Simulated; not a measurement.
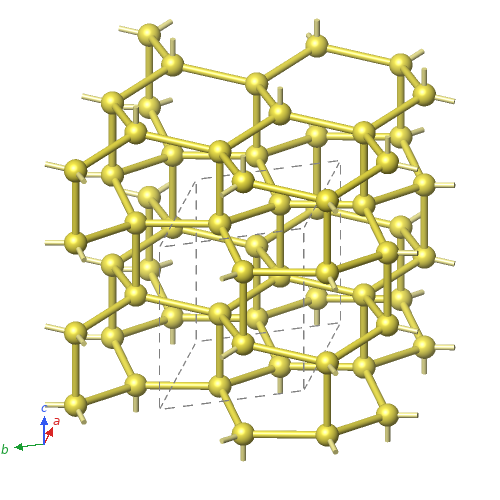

A cut-out of a periodic net derived from a crystal structure. Nodes are coloured by topological kind. Short stubs are edges that leave the cut-out.

**Describe the net.**

A uninodal 4-connected, three-periodic net. It is the lon net, known from lonsdaleite, wurtzite and tridymite.

**Give point symbol and coordination sequence.**

6^6, sequence 4, 12, 25, 44, 67, 96.

Origin of the net. System GeSe (space group P6_3mc, No. 186); source of the atomic positions: the geometry relaxed with DFT, PBE, PAW with the program's default frozen-core files, scalar-relativistic; the starting structure was generated, so it need not be a known form of this composition. Bonds are taken as Ge–Se below 3 Å. The graph is simplified in the usual way: terminal and isolated atoms are pruned, two-connected atoms become edges. Ge and Se are 4-connected nodes.

Time and hardware: the run behind this (4 atoms in its input) took 4.2 min (wall time) on one thread (processor not recorded). The program was a development build.
